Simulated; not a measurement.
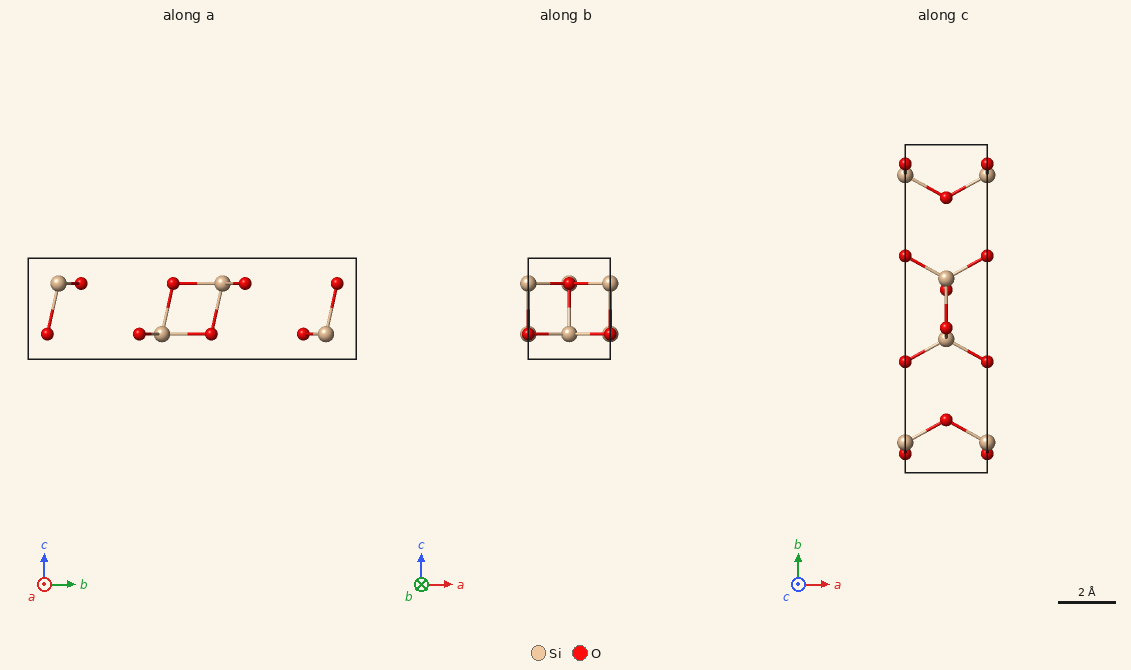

The figure gives a ball-and-stick picture of the atoms, viewed along the a axis, along the b axis and along the c axis. The wireframe shows the conventional unit cell.

Lattice parameters: a = 2.884 Å, b = 11.541 Å, c = 3.561 Å, α = 90.00°, β = 90.00°, γ = 90.00°.

### Record the structure as a table of Wyckoff sites, with free fractional coordinates to two decimals.

Space group Cmcm (No. 63).
```csv
atom,site,x,y,z
Si,4c,0.50,0.59,0.75
O,4c,0.50,0.56,0.25
O,4c,0.00,0.66,0.75
```

Starting structure: a structure type filled with these elements by a generator (whether the compound takes this form wasn't checked). Earlier steps of the study may have refined or changed the cell and positions. It was run through an electronic-structure code as a DFT input.

Run time: the PBE+D3(BJ) single point behind this (6 atoms in its input) needed 98 s of wall time on one thread of Intel Xeon Platinum 8259CL (Skylake/Cascade Lake), with a peak memory of 0.52 GiB. The host was shared with other jobs. The program was a development build.
